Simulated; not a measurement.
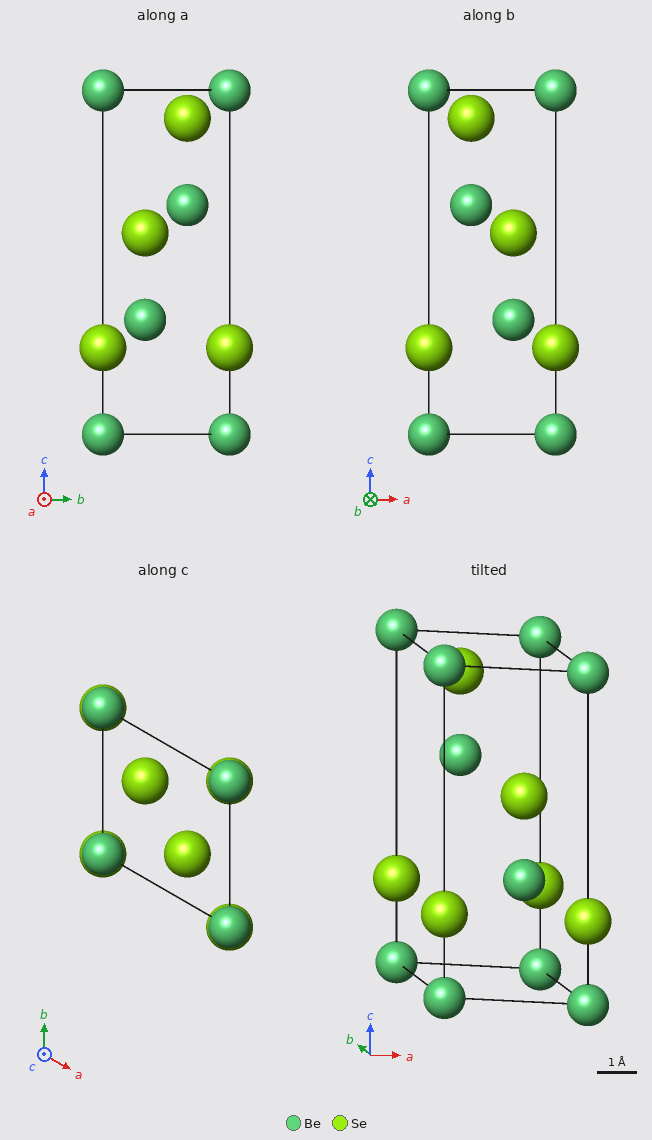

The crystal in a spheres-only representation, seen along the a axis, along the b axis, along the c axis and slightly off an axis. One conventional unit cell is framed, with atoms on its boundary repeated.

Lattice parameters: a = 3.760 Å, b = 3.760 Å, c = 8.844 Å, α = 90.00°, β = 90.00°, γ = 120.00°.

Q: Transcribe the picture into a table of Wyckoff sites, with free fractional coordinates to two decimals.

A: Space group R3m:H (No. 160).
```csv
atom,site,x,y,z
Be,3a,0.3333,0.6667,0.67
Se,3a,0.3333,0.6667,0.92
```

The cell started as a structure type filled with these elements by a generator (whether the compound takes this form wasn't checked). The cell was then strained or its atoms displaced on purpose. It went into a calculation with the program.

Timing: the PBE single point behind this (2 atoms in its input) took 1.3 s of wall time on 2 threads of AMD EPYC 7R13 (Zen 3), with a peak memory of 0.53 GiB. The host was shared with other jobs. The program was a development build.
